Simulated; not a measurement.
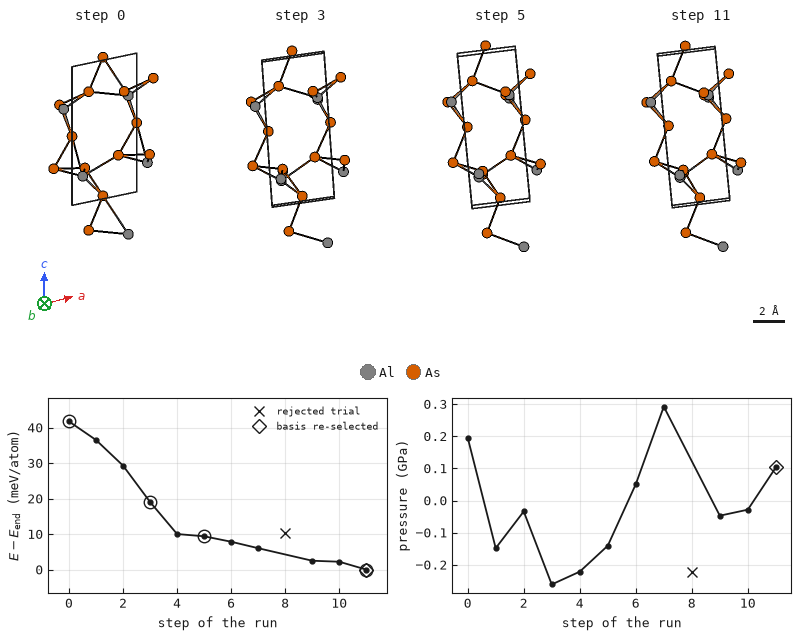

Frames of a relaxation of crystalline AlAs$_{3}$ (a generated structure, set up in P1) (coarse preliminary run), marked on the history of the run. The picture is a ball-and-stick view of the cell of the calculation, seen along the b axis.

Computed with DFT PBE, scalar-relativistic, plane waves, PAW. (plane-wave cutoff 420 eV; k-point mesh 4 × 4 × 2; occupations gaussian; smearing width 0.1 eV; no spin polarisation; cell and atoms relaxed; force threshold 0.04 eV/Å; at most 70 steps)

Question: Describe the path.

Answer: The largest move relative to the cell is that of an As atom, 0.54 Å along [2 −3 1]. Largest moves by element: As 0.54 Å, Al 0.34 Å. Cell: a 4.646 → 4.161 Å (−10.4 %), b 5.402 → 5.480 Å (+1.5 %), c 9.206 → 10.076 Å (+9.5 %), α 82.6° → 86.4°, β 76.3° → 86.3°, γ 69.5° → 66.6°. Volume +0.2 %. Some distances before and after: Al–As 2.814 → 3.727 Å, Al–As 3.041 → 3.604 Å, As–As 3.187 → 3.498 Å, Al–As 2.724 → 2.607 Å. Among the angles between lasting bonds that change: Al–As–As 67.4° → 95.8°, As–Al–As 107.6° → 129.3°, As–Al–As 127.9° → 106.6°. The space group stays P1 (No. 1). Over 9 accepted moves (11 points after the start) the energy falls by 41.7 meV per atom. The largest force component goes from 0.15 to 0.036 eV/Å. The pressure goes from 0.20 to 0.10 GPa. The line search rejected the trial step at point 8 of the run, counted from 0. The SCF was repeated once at an unchanged geometry on a basis and grid sized afresh for the cell, which shifted the energy by 2.2 meV per atom at most. The run took 4.9 min on 1 thread of Arm Neoverse V1 (shared host), peak memory 0.49 GiB. Energy changes below include the shifts from bases selected anew. From step 0 to 3: an Al atom moves most (0.26 Å), volume +1.4 %, energy −22.7 meV per atom. From step 3 to 5: an As atom moves most (0.32 Å), energy −9.7 meV per atom. From step 5 to 11: an As atom moves most (0.11 Å), volume −1.1 %, energy −9.4 meV per atom.

```json
{"step": "0", "E − E(0), meV/atom": "0.00", "largest force component, eV/Å": "0.1482", "pressure, GPa": "0.20", "volume, Å³/atom": "26.248", "note": ""}
{"step": "1", "E − E(0), meV/atom": "-5.22", "largest force component, eV/Å": "0.1458", "pressure, GPa": "-0.15", "volume, Å³/atom": "26.608", "note": ""}
{"step": "2", "E − E(0), meV/atom": "-12.43", "largest force component, eV/Å": "0.1255", "pressure, GPa": "-0.03", "volume, Å³/atom": "26.583", "note": ""}
{"step": "3", "E − E(0), meV/atom": "-22.68", "largest force component, eV/Å": "0.2788", "pressure, GPa": "-0.26", "volume, Å³/atom": "26.605", "note": ""}
{"step": "4", "E − E(0), meV/atom": "-31.71", "largest force component, eV/Å": "0.2478", "pressure, GPa": "-0.22", "volume, Å³/atom": "26.678", "note": ""}
{"step": "5", "E − E(0), meV/atom": "-32.34", "largest force component, eV/Å": "0.4191", "pressure, GPa": "-0.14", "volume, Å³/atom": "26.591", "note": ""}
{"step": "6", "E − E(0), meV/atom": "-33.87", "largest force component, eV/Å": "0.2424", "pressure, GPa": "0.05", "volume, Å³/atom": "26.151", "note": ""}
{"step": "7", "E − E(0), meV/atom": "-35.69", "largest force component, eV/Å": "0.3077", "pressure, GPa": "0.29", "volume, Å³/atom": "26.318", "note": ""}
{"step": "8", "E − E(0), meV/atom": "-31.53", "largest force component, eV/Å": "0.3193", "pressure, GPa": "-0.22", "volume, Å³/atom": "26.003", "note": "rejected"}
{"step": "9", "E − E(0), meV/atom": "-39.22", "largest force component, eV/Å": "0.0771", "pressure, GPa": "-0.05", "volume, Å³/atom": "26.372", "note": ""}
{"step": "10", "E − E(0), meV/atom": "-39.50", "largest force component, eV/Å": "0.0343", "pressure, GPa": "-0.03", "volume, Å³/atom": "26.293", "note": ""}
{"step": "11", "E − E(0), meV/atom": "-41.73", "largest force component, eV/Å": "0.0365", "pressure, GPa": "0.10", "volume, Å³/atom": "26.293", "note": "same geometry, new basis"}
```
